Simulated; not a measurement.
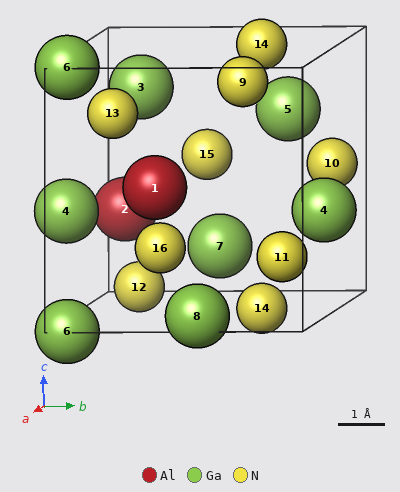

The structure as given in the input (spheres-only view of the cell of the calculation, seen slightly off an axis; atoms are numbered from 1 in the order of the input).

**AlGa3N4: single-point calculation**

The run: single-point calculation of AlGa3N4 (disordered cell, 16 atoms in the cell). Method and program: DFT PBEsol, scalar-relativistic, plane waves, PAW, no spin polarisation.

It belongs to a series of runs on one base structure; here: last frame at 3800 K on a finer mesh. Figures and captions count atoms from 1; the log counts them from 0 in places.

The input
```yaml
crystal:
  lattice:
    - [5.844282, 0.029519, 0.007246]
    - [0.029519, 5.832817, 0.12971]
    - [0.007246, 0.12971, 5.862171]
  atoms:
    - { symbol: Al, position: [0.8245953362, 0.383207522, 0.5210946298] }
    - { symbol: Al, position: [0.1226351662, 0.0945874293, 0.3310687632] }
    - { symbol: Ga, position: [0.3910224984, 0.2235335524, 0.8349756356] }
    - { symbol: Ga, position: [0.5858174904, 0.9813192226, 0.3962893074] }
    - { symbol: Ga, position: [0.2731937975, 0.7648899242, 0.7311777586] }
    - { symbol: Ga, position: [0.8903013809, 0.0595624556, 0.9876830281] }
    - { symbol: Ga, position: [0.3738794249, 0.5246711397, 0.2288497635] }
    - { symbol: Ga, position: [0.9453946283, 0.5780451525, 0.0526439125] }
    - { symbol: "N", position: [0.6939403495, 0.6924552846, 0.9002542734] }
    - { symbol: "N", position: [0.3366245505, 0.9510541098, 0.5344335186] }
    - { symbol: "N", position: [0.9016495673, 0.8960390483, 0.268762667] }
    - { symbol: "N", position: [0.2137442182, 0.1721713944, 0.050977954] }
    - { symbol: "N", position: [0.7093704242, 0.191329849, 0.7843557074] }
    - { symbol: "N", position: [0.5157131675, 0.7222121445, 0.0141730433] }
    - { symbol: "N", position: [0.184528548, 0.4280541723, 0.5464874786] }
    - { symbol: "N", position: [0.7260659081, 0.3799416234, 0.2770006499] }
basis:
  ecutwfc: 420
kpoints:
  mp_grid: { grid: [3, 3, 3] }
hamiltonian:
  xc: pbesol
scf:
  occupations: { method: fermi_dirac, width: 0.3275 }
output:
  forces: true
  stress: true
  eigenvalues: true
  populations: true
  write_density: true
  write_potential: true
  elf: true
  volumetric_format: npy
```

Run on 2 threads of AMD EPYC (Zen 3), 64 GiB of memory available, shared host.

Launch command:
```bash
dft run input.yaml --threads 2 --pin off --max-ram 5120MiB --backend cpu --events-out ev --progress --plain --runs-dir out
```

What the program printed
```
band count auto-derived: 84 (N_el = 124.0; filled up to band 62; 78 by the electrons, moments and atoms)
Engine: dft, x86_64-unknown-linux-gnu
Pseudopotentials: kind: paw
Pseudopotential: Al, paw, valence charge 3, recommended cutoff 420 eV (normal), Al.paw
Pseudopotential: Ga, paw, valence charge 13, recommended cutoff 420 eV (normal), Ga.paw
Pseudopotential: N, paw, valence charge 5, recommended cutoff 420 eV (normal), N.paw
Functional definition: PBEsol
  exchange = pbesol_x
  correlation = pbesol_c
Crystal: 16 atoms, lattice volume = 199.730 Å³
Basis set: ecut = 420 eV, 3901 PW (Γ), exchange–correlation on 80×80×80 points (8 copies of the dense FFT grid, shifted against one another)
Bands: 84, of which v1, the nominal top of the filled ones, is band 62 counted from 1 (61 counted from 0)
Symmetry: 1 space group operations
Space group: P1 (ITA 1), of the structure as read, at distance tolerance 5.8e-5 Å
k-points: 14 of 27 (time reversal used)
Non-local potential: Al, projectors of the file, l = 0: 2, l = 1: 2, l = 2: 1
Non-local potential: Ga, projectors of the file, l = 0: 2, l = 1: 2, l = 2: 3, l = 3: 1
Non-local potential: N, projectors of the file, l = 0: 2, l = 1: 2, l = 2: 1
PAW form: soft (Blöchl's): semilocal exchange-correlation on the pseudo side does not see the compensation charge
PAW frozen core: Al, regenerated for the run's functional, and the local potential with it (the file was generated under x = pbe(κ = 0.804, μ = 0.2195149727645171), c = pbe(β = 0.06672455060314922))
PAW frozen core: Ga, regenerated for the run's functional, and the local potential with it (the file was generated under x = pbe(κ = 0.804, μ = 0.2195149727645171), c = pbe(β = 0.06672455060314922))
PAW frozen core: N, regenerated for the run's functional, and the local potential with it (the file was generated under x = pbe(κ = 0.804, μ = 0.2195149727645171), c = pbe(β = 0.06672455060314922))
PAW one-centre angular grid: Al, 110 points (default); XC on 64 Gauss nodes
PAW one-centre angular grid: Ga, 590 points (default); XC on 64 Gauss nodes
PAW one-centre angular grid: N, 110 points (default); XC on 64 Gauss nodes
Initial density: superposition of atomic densities (neutral atoms: chi_scale 0, normalization atom), corrected by the library's trained network
Initial wavefunctions: pseudopotential atomic-orbital guess
Functional: x = pbesol(κ = 0.804, μ = 0.12345679012345678), c = pbesol(β = 0.046)
SCF iter   1: F=—  HF=-26530.759465 eV  |F-HF|=—  |Δ(HF+E_count)|=         —  Δρ=1.27e-2  dr2=3.36e-1  ethr=1.77e-3  ⟨swp⟩=6.0  Hψ=5061  notcnv=0
preconditioner: auto → Kerker (q_TF=auto, 2.520 Å⁻¹)  [metal: Δε(μ)=0.017 eV  Ē_g=15.837 eV  σ=0.328 eV  W_gap=0.01  n_scr=56 (ndim 8)  ℏωp=29.3 eV  f_vac=0.006  D(μ)=2.90/eV (n_scr^D=18)]
SCF iter   2: F=—  HF=-26530.701693 eV  |F-HF|=—  |Δ(HF+E_count)|=   5.78e-2  Δρ=6.07e-3  dr2=9.35e-2  ethr=2.71e-4  ⟨swp⟩=1.0  Hψ=1358  notcnv=0
SCF iter   3: F=—  HF=-26530.683316 eV  |F-HF|=—  |Δ(HF+E_count)|=   1.84e-2  Δρ=1.37e-3  dr2=5.51e-3  ethr=7.54e-5  ⟨swp⟩=2.2  Hψ=1565  notcnv=0
SCF iter   4: F=—  HF=-26530.681766 eV  |F-HF|=—  |Δ(HF+E_count)|=   1.55e-3  Δρ=6.90e-4  dr2=2.37e-3  ethr=4.44e-6  ⟨swp⟩=2.0  Hψ=1741  notcnv=0
SCF iter   5: F=—  HF=-26530.681216 eV  |F-HF|=—  |Δ(HF+E_count)|=   5.51e-4  Δρ=2.41e-4  dr2=4.82e-4  ethr=1.91e-6  ⟨swp⟩=2.0  Hψ=2013  notcnv=0
SCF iter   6: F=—  HF=-26530.681123 eV  |F-HF|=—  |Δ(HF+E_count)|=   9.31e-5  Δρ=8.94e-5  dr2=4.77e-5  ethr=3.89e-7  ⟨swp⟩=2.2  Hψ=2079  notcnv=0
SCF iter   7: F=—  HF=-26530.681135 eV  |F-HF|=—  |Δ(HF+E_count)|=   1.22e-5  Δρ=6.54e-5  dr2=9.97e-6  ethr=3.85e-8  ⟨swp⟩=2.3  Hψ=1967  notcnv=0
SCF iter   8: F=—  HF=-26530.681128 eV  |F-HF|=—  |Δ(HF+E_count)|=   6.51e-6  Δρ=2.13e-5  dr2=1.55e-6  ethr=8.04e-9  ⟨swp⟩=2.0  Hψ=1945  notcnv=0
SCF iter   9: F=—  HF=-26530.681128 eV  |F-HF|=—  |Δ(HF+E_count)|=   2.62e-8  Δρ=5.39e-6  dr2=1.69e-7  ethr=1.25e-9  ⟨swp⟩=2.4  Hψ=1817  notcnv=0
SCF iter  10: F=-26530.681128 eV  HF=-26530.681128 eV  |F-HF|=2.24e-8  |Δ(HF+E_count)|=   6.58e-9  Δρ=2.38e-6  dr2=2.23e-8  ethr=8.06e-11  ⟨swp⟩=8.7  Hψ=7131  notcnv=0
SCF 1 converged in 10 iterations: F = -26530.681128 eV  dr2 = 2.23e-8
  greatest PAW one-centre occupation: 0.996 electrons in one spin orbital (limit 2), on the Ga atom at site 3 (counted from 0), in its partial waves of l = 2
```

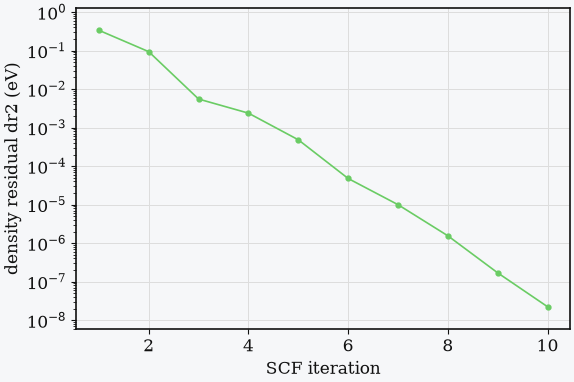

Convergence of the self-consistent field: density residual dr2 against the SCF iteration. The residual falls at every step.

```
SCF converged after 10 iterations
Free energy (F): -26530.681128 eV
Harris-Foulkes:  -26530.681128 eV  (|F-HF|=2.24e-8)
Internal energy: -26529.649269 eV  (E = F + TS)
E sigma→0 (E₀):  -26530.165199 eV
Entropy (-TS):   -1.031859 eV (-64.491 meV/atom)
Fermi energy:    9.386217 eV
--- Per-component energies (eV) ---
  E_band       = -245.023111
  E_kinetic    = 1790.725838
  E_local      = -14145.995016  (includes V_loc(G=0)·N_el)
  E_nonlocal   = 2958.974648
  E_hartree    = 6400.665170
  E_xc         = -964.685805
  E_vxc        = -1012.791571  (∫ρ·V_xc dr)
  E_paw        = -13592.664999  (= ΣΔE_a)
  E_vpaw       = -2637.270524  (= ΣTr[D̂ρ^β])
  E_aug_tail   = 0.000012  (compensation charges beyond the density's cutoff)
  E_ewald      = -8982.110053
  E_core_change = 5.440936  (= ΣΔE_core)
  E_smearing   = -1.031859  (= −TS)
  E_closure    = 0.000000  (closes the sum)
  Σ components = -26530.681128   (vs F -26530.681128, Δ=0.00e0)
--- Forces (eV/Å), atoms counted from 1 ---
  atom   1  Al     4.41298871     0.76412261    10.92527992
  atom   2  Al     1.52186296     0.32560103     2.67504121
  atom   3  Ga     3.08165392     1.30515536    -5.43017667
  atom   4  Ga     6.75939982     0.42804133    -2.87650424
  atom   5  Ga    -3.40200817    -7.31526451     6.99239142
  atom   6  Ga     0.74391923    -0.74455122    -0.39425216
  atom   7  Ga    -0.47728236    -1.76589019     1.91155820
  atom   8  Ga     1.27970765    -0.11494261     1.63078828
  atom   9  N      0.69204026     0.35238962    -2.06768882
  atom  10  N     -1.50999078     5.32239361    -3.99724447
  atom  11  N     -2.42612420    -0.44234678     1.30005276
  atom  12  N     -2.95489675    -0.46351016     2.92442892
  atom  13  N     -1.24966869     2.14818851    -3.36360498
  atom  14  N     -2.15646528     1.69526247    -2.02018145
  atom  15  N     -0.12261227    -0.73417884    -0.25860051
  atom  16  N     -4.19256055    -0.76046318    -7.95127536
  max |Σ_I F_I| component: 3.65e-5 eV/Å
--- Stress (GPa, compression-positive) ---
        5.628086       0.446547      -0.800755
        0.446537       9.065911      -9.001301
       -0.800739      -9.001295      20.158830
  P = ⅓ Tr σ = 11.6176 GPa (116.176 kbar)
--- Band table (eV; the first three rows and the last of 14) ---
  k-point 0: bands = ["-12.1624", "-9.3823", "-8.2172", "-7.5301", "-7.1256", "-6.6860", "-6.6744", "-6.6301", "-6.5847", "-6.5235", "-6.3788", "-6.3017", "-6.2685", "-6.2416", "-6.2010", "-6.1683", "-6.1302", "-6.1250", "-6.1002", "-6.0478", "-6.0301", "-6.0078", "-6.0051", "-5.9907", "-5.9695", "-5.9321", "-5.8669", "-5.6326", "-5.5997", "-5.4535", "-5.4084", "-5.3645", "-5.1527", "-4.8316", "-4.4213", "-4.2548", "-4.0472", "-2.0666", "0.3429", "0.6287", "1.0953", "1.7715", "2.1932", "2.8731", "3.0024", "3.0901", "3.4907", "3.6302", "3.9852", "4.3743", "4.8897", "5.3875", "5.4907", "5.7336", "5.9842", "6.1514", "6.7151", "6.9754", "7.3081", "7.4650", "8.4430", "9.1986", "9.7663", "10.6947", "11.2428", "11.4507", "11.8010", "12.1713", "12.3275", "12.5836", "13.2163", "13.5945", "13.8423", "14.1095", "14.2094", "14.5948", "14.8867", "15.1925", "16.1347", "16.3028", "16.3722", "17.0552", "17.5655", "17.6746"]
  k-point 1: bands = ["-12.1591", "-9.3676", "-8.2138", "-7.5216", "-7.1300", "-6.6990", "-6.6746", "-6.6256", "-6.5891", "-6.5418", "-6.3837", "-6.3121", "-6.2693", "-6.2501", "-6.1862", "-6.1653", "-6.1271", "-6.1152", "-6.0919", "-6.0562", "-6.0252", "-6.0102", "-6.0062", "-5.9868", "-5.9600", "-5.9308", "-5.8678", "-5.6452", "-5.5995", "-5.4453", "-5.4116", "-5.3872", "-5.1625", "-4.7222", "-4.5720", "-4.2184", "-4.0777", "-2.1089", "0.3037", "0.8637", "1.1455", "1.4405", "2.1626", "2.7423", "3.0947", "3.2413", "3.5713", "3.6545", "4.0496", "4.4391", "4.8877", "5.1591", "5.5068", "6.0905", "6.1370", "6.3295", "6.6727", "6.8985", "7.2800", "7.6995", "8.4533", "9.1127", "9.5949", "10.8184", "11.0655", "11.1904", "11.5735", "11.9463", "12.3760", "12.5767", "13.0086", "13.5824", "13.6988", "13.9716", "14.2889", "14.9108", "15.0761", "15.5039", "15.9156", "16.2013", "16.6925", "16.9009", "17.3851", "17.7574"]
  k-point 2: bands = ["-12.1580", "-9.3742", "-8.2174", "-7.5262", "-7.1289", "-6.6916", "-6.6549", "-6.6292", "-6.5862", "-6.5254", "-6.3771", "-6.3124", "-6.2693", "-6.2556", "-6.2014", "-6.1745", "-6.1345", "-6.0937", "-6.0803", "-6.0435", "-6.0277", "-6.0107", "-5.9945", "-5.9830", "-5.9722", "-5.9283", "-5.8502", "-5.6776", "-5.5093", "-5.4545", "-5.4131", "-5.3736", "-5.1847", "-4.8929", "-4.5266", "-4.2589", "-4.0568", "-2.1087", "0.4412", "0.6541", "0.9586", "1.8468", "2.2145", "2.5175", "3.0492", "3.3855", "3.6188", "3.7310", "3.9461", "4.7557", "4.8905", "5.3944", "5.5672", "5.7135", "6.0775", "6.2913", "6.6120", "6.8946", "7.0207", "7.5934", "8.5007", "8.9185", "9.5609", "10.1867", "10.7868", "11.6498", "12.0131", "12.2326", "12.7219", "13.0295", "13.2025", "13.5007", "13.8456", "14.1636", "14.2187", "14.5522", "15.1556", "15.5524", "15.8105", "16.1633", "16.5663", "16.9369", "17.1408", "17.6071"]
  k-point 13: bands = ["-12.1514", "-9.3339", "-8.1302", "-7.6560", "-7.1250", "-6.6868", "-6.6644", "-6.6263", "-6.5899", "-6.5421", "-6.4128", "-6.2865", "-6.2596", "-6.2284", "-6.1934", "-6.1554", "-6.1215", "-6.1034", "-6.0804", "-6.0454", "-6.0280", "-6.0000", "-5.9972", "-5.9752", "-5.9699", "-5.9069", "-5.8036", "-5.6864", "-5.5305", "-5.4461", "-5.4078", "-5.3763", "-5.0893", "-4.8947", "-4.6519", "-4.4480", "-4.2495", "-2.2636", "0.5309", "1.0754", "1.3763", "1.8846", "1.9449", "2.6245", "2.8436", "3.4016", "3.6227", "3.9887", "4.3216", "4.6573", "4.9915", "5.2162", "5.5971", "5.8242", "6.1238", "6.2674", "6.6267", "6.8300", "6.9898", "7.7001", "8.0293", "9.0143", "9.7616", "10.4399", "10.8529", "11.0488", "11.3729", "12.0152", "12.5303", "12.6676", "13.2095", "13.4395", "13.7381", "14.1969", "14.5082", "14.7214", "14.8870", "15.2291", "15.3538", "16.1312", "16.6610", "16.7311", "17.1755", "17.4005"]
--- Löwdin populations: 16 sites ---
  site symbol       q [e]
     0     Al      1.9891
     1     Al      1.9344
     2     Ga     12.2517
     3     Ga     12.2917
     4     Ga     12.4194
     5     Ga     12.2907
     6     Ga     12.5105
     7     Ga     12.5947
     8      N      5.2772
     9      N      5.8143
    10      N      5.7453
    11      N      5.8055
    12      N      5.7587
    13      N      5.2437
    14      N      5.7010
    15      N      5.8530
  spilling = 0.004187 (of n_electrons = 124.000000)
```

File populations.tsv
```
# site	symbol	l	j	q
# orbitals = lowdin
# n_electrons = 124.000000
# spilling = 0.004187
0	Al	0_3S	-	0.604347
0	Al	1_3P	-	1.384785
1	Al	0_3S	-	0.548531
1	Al	1_3P	-	1.385821
2	Ga	0_4S	-	0.862100
2	Ga	1_4P	-	1.428946
2	Ga	2_3D	-	9.960626
3	Ga	0_4S	-	0.953616
3	Ga	1_4P	-	1.373145
3	Ga	2_3D	-	9.964910
4	Ga	0_4S	-	0.996722
4	Ga	1_4P	-	1.463392
4	Ga	2_3D	-	9.959241
5	Ga	0_4S	-	0.846311
5	Ga	1_4P	-	1.479519
5	Ga	2_3D	-	9.964868
6	Ga	0_4S	-	1.057330
6	Ga	1_4P	-	1.473240
6	Ga	2_3D	-	9.979895
7	Ga	0_4S	-	1.075768
7	Ga	1_4P	-	1.541347
7	Ga	2_3D	-	9.977570
8	N	0_2S	-	1.404937
8	N	1_2P	-	3.872251
9	N	0_2S	-	1.372123
9	N	1_2P	-	4.442219
10	N	0_2S	-	1.490403
10	N	1_2P	-	4.254910
11	N	0_2S	-	1.417464
11	N	1_2P	-	4.388037
12	N	0_2S	-	1.423977
12	N	1_2P	-	4.334735
13	N	0_2S	-	1.380620
13	N	1_2P	-	3.863127
14	N	0_2S	-	1.618299
14	N	1_2P	-	4.082719
15	N	0_2S	-	1.496303
15	N	1_2P	-	4.356658
```

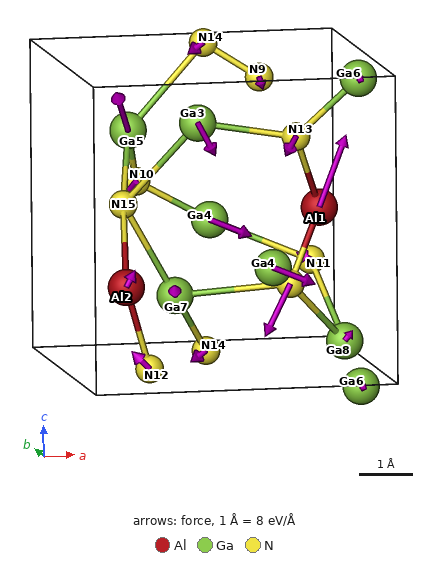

Forces on the atoms as pink arrows (ball-and-stick view of the cell of the calculation, seen slightly off an axis; atoms are numbered from 1 in the order of the input); the smallest are left out. The largest act on Al1 (11.81 eV/Å); Ga5 (10.68 eV/Å); N16 (9.02 eV/Å); Ga4 (7.36 eV/Å), among others. The geometry is not a stationary point of this energy.

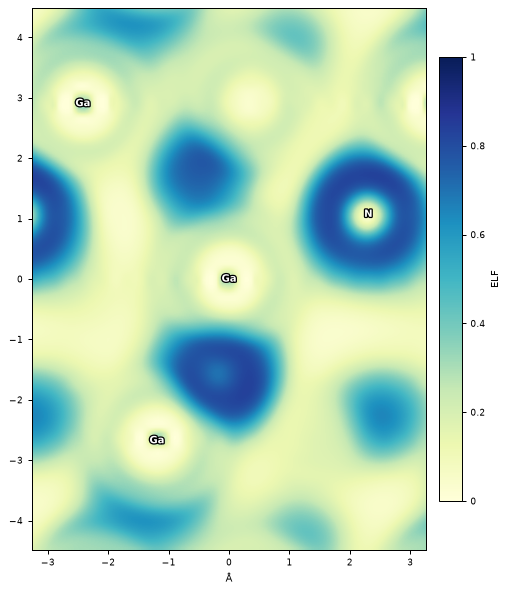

ELF on the (101) plane of the calculation cell. Atoms in the plane: Ga and N. The fields are those of the smooth PAW valence density.

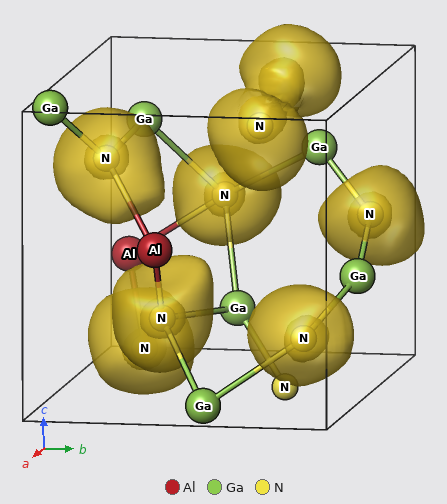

Isosurface of the electron localisation function at 0.65 (yellow), seen slightly off an axis. Only the valence region is drawn (cores and ρ < 0.01 e/Å³ removed). Sticks mark near contacts. The outline is the calculation cell. Values along some short contacts: N–N (1.25 Å): the ELF peaks at about 0.85 between the atoms (inside overlapping PAW spheres, so only a guide) (a multiple bond by its length, whose ELF region spreads away from the axis). Al–N (1.55 Å): the ELF is about 0.85 at the midpoint.

Results in brief

| quantity | value |
| --- | --- |
| outcome | converged |
| electrons treated | 124 |
| free energy | −26530.6811 eV |
| Fermi energy | 9.386 eV |
| gap on the k-point mesh | none (metallic) |
| pressure | 11.62 GPa |
| largest force (length of the vector) | 11.808 eV/Å |
| wall time | 16 s (CPU time 30 s) |
| peak memory | 0.64 GiB |
